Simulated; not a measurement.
Phonon calculation, with input and output: AlGa3N4 (part 1 of 2)

The run: phonon calculation of AlGa3N4 (P-4m2, 8 atoms in the cell). Method and program: DFT PBE, scalar-relativistic, plane waves, PAW, no spin polarisation.

The structure was made by a generator, so it may or may not be a known phase. Figures and captions count atoms from 1; the log counts them from 0 in places.

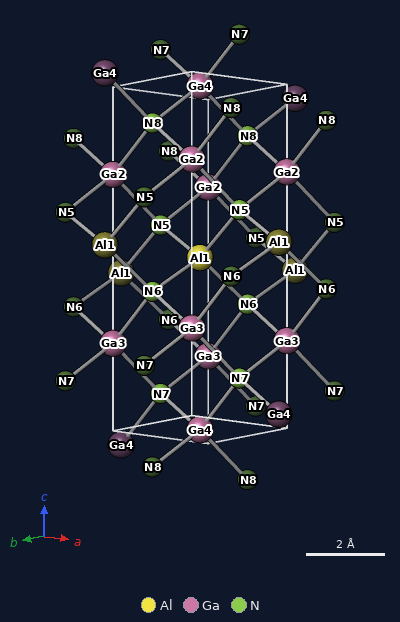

**Figure 1.** The structure as given in the input (ball-and-stick view of the cell of the calculation, seen at an oblique angle; neighbours outside the cell are drawn fainter; atoms are numbered from 1 in the order of the input). An atom can appear more than once, as a periodic image.

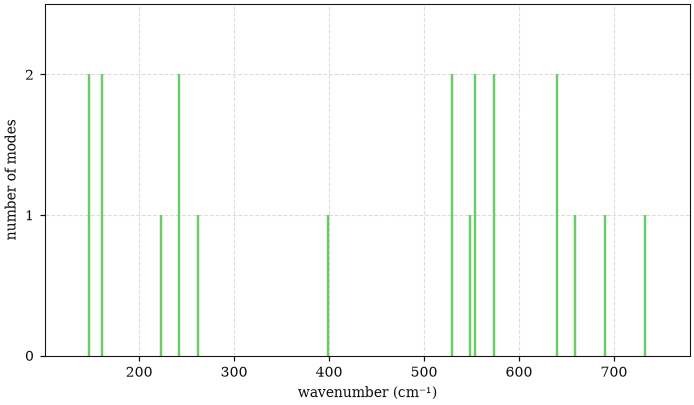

**Figure 2.** Optical phonons at the zone centre (no LO–TO term); neighbouring modes closer than 3 cm⁻¹ are counted in one stick. 21 modes from 147 to 733 cm⁻¹, none imaginary.

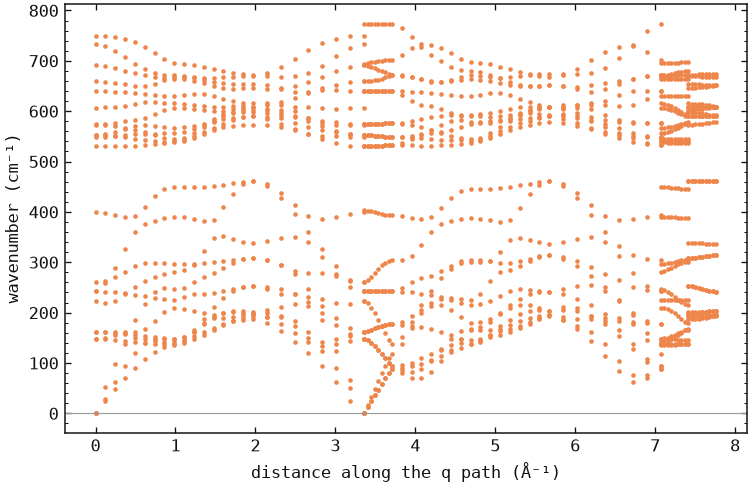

**Figure 3.** Phonon frequencies along the path of the input (imaginary ones negative). The highest is 774 cm⁻¹; no branch is clearly imaginary on this path.

The input that produced these results follows, with the program's output.

### The input
```yaml
crystal:
  lattice:
    - [3.1927503386, 0.0, 0.0]
    - [0.0, 3.1927503386, 0.0]
    - [0.0, 0.0, 9.0082970782]
  atoms:
    - { symbol: Al, position: [0.5, 0.5, 0.5] }
    - { symbol: Ga, position: [0.0, 0.0, 0.7454788906] }
    - { symbol: Ga, position: [0.0, 0.0, 0.2545211094] }
    - { symbol: Ga, position: [0.5, 0.5, 0.0] }
    - { symbol: "N", position: [0.5, 0.0, 0.616993343] }
    - { symbol: "N", position: [0.0, 0.5, 0.383006657] }
    - { symbol: "N", position: [0.5, 0.0, 0.1271170335] }
    - { symbol: "N", position: [0.0, 0.5, 0.8728829665] }
basis:
  ecutwfc: 420
kpoints:
  mp_grid: { grid: [8, 8, 4] }
hamiltonian:
  xc: pbe
scf:
  occupations: { method: fixed }
output:
  eigenvalues: true
phonons:
  method: dfpt
  dielectric: true
  rigid_motions: translations
  eigenvectors: true
  qmesh: [2, 2, 1]
  temperatures: { t_max: 1000, t_step: 100 }
  qpath:
    path:
      - [[0.0, 0.0, 0.0], [0.0, 0.5, 0.0], [0.5, 0.5, 0.0], [0.0, 0.0, 0.0], [0.0, 0.0, 0.5], [0.0, 0.5, 0.5], [0.5, 0.5, 0.5], [0.0, 0.0, 0.5]]
      - [[0.0, 0.5, 0.0], [0.0, 0.5, 0.5]]
      - [[0.5, 0.5, 0.0], [0.5, 0.5, 0.5]]
    npoints: 8
```

Run as:
```bash
dft run input.yaml --threads 1 --pin off --max-ram 2560MiB --backend cpu --events-out ev --progress --plain --runs-dir out
```

### Log
```
Warning: phonons: the dynamical matrix that this run interpolates holds no multipole term above the dipole-dipole one, and a site of this crystal is no centre of inversion, so its interpolated transverse optical and acoustic branches and sound speeds can stay off near Gamma, and the density of states and the thermodynamics with them. What a run solves at a wave vector of phonons.qpoints, Gamma apart, where the deck admits one, is free of this, and under fd what a larger phonons.supercell samples
Engine: dft, aarch64-unknown-linux-gnu
Pseudopotentials: kind: paw
Pseudopotential: Al, paw, valence charge 3, recommended cutoff 420 eV (normal), Al.paw
Pseudopotential: Ga, paw, valence charge 13, recommended cutoff 420 eV (normal), Ga.paw
Pseudopotential: N, paw, valence charge 5, recommended cutoff 420 eV (normal), N.paw
Functional definition: PBE
  parameter kappa = 0.804
  parameter beta = 0.06672455060314922
  exchange = pbe_x(kappa = kappa, mu = beta*pi^2/3)
  correlation = pbe_c(beta = beta)
Crystal: 8 atoms, lattice volume = 91.827 Å³
Basis set: ecut = 420 eV, 1815 PW (Γ), exchange–correlation on 48×48×128 points (8 copies of the dense FFT grid, shifted against one another)
Bands: 39, of which v1, the nominal top of the filled ones, is band 31 counted from 1 (30 counted from 0)
Symmetry: 8 space group operations
k-points: 132 of 256 (irreducible under 1 space group operation, time reversal used)
Non-local potential: Al, projectors of the file, l = 0: 2, l = 1: 2, l = 2: 1
Non-local potential: Ga, projectors of the file, l = 0: 2, l = 1: 2, l = 2: 3, l = 3: 1
Non-local potential: N, projectors of the file, l = 0: 2, l = 1: 2, l = 2: 1
PAW form: soft (Blöchl's): semilocal exchange-correlation on the pseudo side does not see the compensation charge
PAW one-centre angular grid: Al, 110 points (default); XC on 64 Gauss nodes
PAW one-centre angular grid: Ga, 590 points (default); XC on 64 Gauss nodes
PAW one-centre angular grid: N, 110 points (default); XC on 64 Gauss nodes
Initial density: superposition of atomic densities (neutral atoms: chi_scale 0, normalization atom), corrected by the library's trained network
Initial wavefunctions: pseudopotential atomic-orbital guess
Functional: x = pbe(κ = 0.804, μ = 0.2195149727645171), c = pbe(β = 0.06672455060314922)
SCF iter   1: F=—  HF=-13427.916192 eV  |F-HF|=—  |Δ(HF+E_count)|=         —  Δρ=9.94e-4  dr2=2.22e-3  ethr=1.77e-3  ⟨swp⟩=4.8  Hψ=17264  notcnv=0  defer=746
preconditioner: auto → Resta (q_TF=auto, 2.555 Å⁻¹)  ε∞=4.6  [insulator: Δε(μ)=2.047 eV  Ē_g=16.002 eV  n_scr=26 (ndim 8)  ℏωp=30.5 eV  f_vac=0.000  ε∞_Penn≈4.6]
SCF iter   2: F=—  HF=-13427.916593 eV  |F-HF|=—  |Δ(HF+E_count)|=   4.01e-4  Δρ=6.09e-4  dr2=3.10e-4  ethr=3.58e-6  ⟨swp⟩=2.2  Hψ=10586  notcnv=0  defer=792
SCF iter   3: F=—  HF=-13427.916703 eV  |F-HF|=—  |Δ(HF+E_count)|=   1.09e-4  Δρ=2.49e-4  dr2=8.06e-5  ethr=4.99e-7  ⟨swp⟩=3.0  Hψ=9656  notcnv=0  defer=781
SCF iter   4: F=—  HF=-13427.916727 eV  |F-HF|=—  |Δ(HF+E_count)|=   2.44e-5  Δρ=7.61e-5  dr2=4.28e-6  ethr=1.30e-7  ⟨swp⟩=2.4  Hψ=8155  notcnv=0  defer=574
SCF iter   5: F=—  HF=-13427.916728 eV  |F-HF|=—  |Δ(HF+E_count)|=   4.78e-7  Δρ=4.17e-5  dr2=1.19e-6  ethr=6.91e-9  ⟨swp⟩=2.0  Hψ=8801  notcnv=0  defer=443
SCF iter   6: F=—  HF=-13427.916727 eV  |F-HF|=—  |Δ(HF+E_count)|=   1.94e-7  Δρ=9.89e-6  dr2=5.71e-8  ethr=1.92e-9  ⟨swp⟩=2.0  Hψ=8730  notcnv=0  defer=443
SCF iter   7: F=—  HF=-13427.916728 eV  |F-HF|=—  |Δ(HF+E_count)|=   8.68e-8  Δρ=2.77e-6  dr2=5.90e-9  ethr=9.21e-11  ⟨swp⟩=2.0  Hψ=8760  notcnv=0  defer=443
SCF iter   8: F=—  HF=-13427.916728 eV  |F-HF|=—  |Δ(HF+E_count)|=   6.29e-9  Δρ=4.87e-7  dr2=2.39e-10  ethr=9.52e-12  ⟨swp⟩=2.5  Hψ=8524  notcnv=0  defer=443
SCF iter   9: F=—  HF=-13427.916728 eV  |F-HF|=—  |Δ(HF+E_count)|=  1.98e-10  Δρ=3.51e-7  dr2=7.16e-11  ethr=1.00e-12  ⟨swp⟩=12.7  Hψ=31438  notcnv=0
SCF iter  10: F=-13427.916728 eV  HF=-13427.916728 eV  |F-HF|=3.64e-12  |Δ(HF+E_count)|=  6.37e-11  Δρ=1.22e-7  dr2=1.01e-11  ethr=1.00e-12  ⟨swp⟩=5.4  Hψ=22353  notcnv=0
SCF 1 converged in 10 iterations: F = -13427.916728 eV  dr2 = 1.01e-11
  greatest PAW one-centre occupation: 0.995 electrons in one spin orbital (limit 2), on the Ga atom at site 2 (counted from 0), in its partial waves of l = 2
DFPT response loops at Γ: preconditioner auto → Resta (q_TF=auto, 2.555 Å⁻¹)  ε∞=5.4 (no band partly filled); β = 1.00, the filter's whole step (`scf.mixing.beta` (0.50) is not read by the response loops at its default; to damp them type it under 1.00, their step now; it binds the ground state too); Broyden in place of MSR1
the response loops of the zone centre start from zero, take more passes and end by a threshold: the memory limit or budget leaves too little room for the subspace of the ground state's own states beside the solves, or none could be made (phonons.method)
── the response to a field inside a basis, on 14×14×6 k-points: an SCF that follows is theirs, and a resumed run solves both again ──
Bands: 32, of which v1, the nominal top of the filled ones, is band 31 counted from 1 (30 counted from 0)
k-points: 84 of 1176 (time reversal used)
Initial density: handed on by an earlier stage of this run
Initial wavefunctions: pseudopotential atomic-orbital guess (no wavefunctions were taken with the density)
Eigensolver: Dense (84 Hₖ)
SCF iter   1: F=—  HF=-13427.777981 eV  |F-HF|=—  |Δ(HF+E_count)|=         —  Δρ=6.13e-4  dr2=1.09e-4  ethr=1.00e-1
preconditioner: auto → Resta (q_TF=auto, 2.555 Å⁻¹)  ε∞=5.9  [insulator: Δε(μ)=2.335 eV  Ē_g=13.798 eV  n_scr=26 (ndim 8)  ℏωp=30.5 eV  f_vac=0.000  ε∞_Penn≈5.9]
SCF iter   2: F=—  HF=-13427.778026 eV  |F-HF|=—  |Δ(HF+E_count)|=   4.53e-5  Δρ=3.28e-4  dr2=3.26e-5  ethr=1.76e-7
SCF iter   3: F=—  HF=-13427.778043 eV  |F-HF|=—  |Δ(HF+E_count)|=   1.69e-5  Δρ=5.57e-5  dr2=1.67e-6  ethr=5.26e-8
SCF iter   4: F=—  HF=-13427.778042 eV  |F-HF|=—  |Δ(HF+E_count)|=   1.03e-6  Δρ=1.70e-5  dr2=1.45e-7  ethr=2.70e-9
SCF iter   5: F=-13427.778042 eV  HF=-13427.778042 eV  |F-HF|=8.07e-9  |Δ(HF+E_count)|=   2.35e-7  Δρ=6.96e-6  dr2=5.46e-8  ethr=2.34e-10
SCF 1 converged in 5 iterations: F = -13427.778042 eV  dr2 = 5.46e-8
DFPT response loops at Γ: preconditioner auto → Resta (q_TF=auto, 2.555 Å⁻¹)  ε∞=5.1 (no band partly filled); β = 1.00, the filter's whole step (`scf.mixing.beta` (0.50) is not read by the response loops at its default; to damp them type it under 1.00, their step now; it binds the ground state too); Broyden in place of MSR1
WARN: field response: ε∞ stands inside a basis, on 14×14×6 points; the force constants stand on the 8×8×4 k-mesh, whose period is 10.74 times the interband length at k = (0.0000, 0.0000, 0.0000), direct gap 2.046 eV, under 14: take them and everything formed from them as unconverged, and compare with a denser kpoints.mp_grid
NSCF: frozen V_eff on 45 k-points
NSCF: frozen V_eff on 150 k-points
DFPT response loops at q = (0, -0.5, 0) (fractional): preconditioner auto → Resta (q_TF=auto, 2.555 Å⁻¹)  ε∞=5.4 (no band partly filled); β = 1.00, the filter's whole step (`scf.mixing.beta` (0.50) is not read by the response loops at its default; to damp them type it under 1.00, their step now; it binds the ground state too); Broyden in place of MSR1
NSCF: frozen V_eff on 150 k-points
DFPT response loops at q = (-0.5, -0.5, 0) (fractional): mixed as the last ones told, above
SCF converged after 10 iterations
Free energy (F): -13427.916728 eV
Harris-Foulkes:  -13427.916728 eV  (|F-HF|=3.64e-12)
Internal energy: -13427.916728 eV  (E = F + TS)
E sigma→0 (E₀):  -13427.916728 eV
Fermi energy:    8.703557 eV
--- Per-component energies (eV) ---
  E_band       = -33.605863
  E_kinetic    = 896.435656
  E_local      = -6937.712960  (includes V_loc(G=0)·N_el)
  E_nonlocal   = 1477.970802
  E_hartree    = 3186.732476
  E_xc         = -486.775445
  E_vxc        = -508.449612  (∫ρ·V_xc dr)
  E_paw        = -6955.943904  (= ΣΔE_a)
  E_vpaw       = -1335.314950  (= ΣTr[D̂ρ^β])
  E_aug_tail   = 0.000330  (compensation charges beyond the density's cutoff)
  E_ewald      = -4608.623683
  E_smearing   = -0.000000  (= −TS)
  E_closure    = 0.000000  (closes the sum)
  Σ components = -13427.916728   (vs F -13427.916728, Δ=0.00e0)
--- Band table (eV; the first three rows and the last of 132) ---
  k-point 0: bands = ["-6.8435", "-6.1780", "-6.1561", "-5.5331", "-4.5904", "-4.5904", "-4.5208", "-4.5206", "-4.5086", "-4.5086", "-4.3923", "-4.3923", "-4.3795", "-4.3485", "-4.3314", "-4.3172", "-4.2774", "-4.1328", "-2.8827", "2.9280", "5.0201", "5.7253", "6.2268", "6.2268", "7.1894", "7.1894", "7.4722", "7.4722", "8.6071", "8.7036", "8.7036", "10.7495", "12.1017", "13.5004", "13.5623", "15.5484", "16.1870", "16.9257", "19.2250"]
```

A run of the PBE phonon calculation behind this needed 40 min of wall time on one thread of Intel Xeon Platinum 8259CL (Skylake/Cascade Lake), with a peak memory of 2 GiB. The host was shared, so the time is rough. The program was a development build.
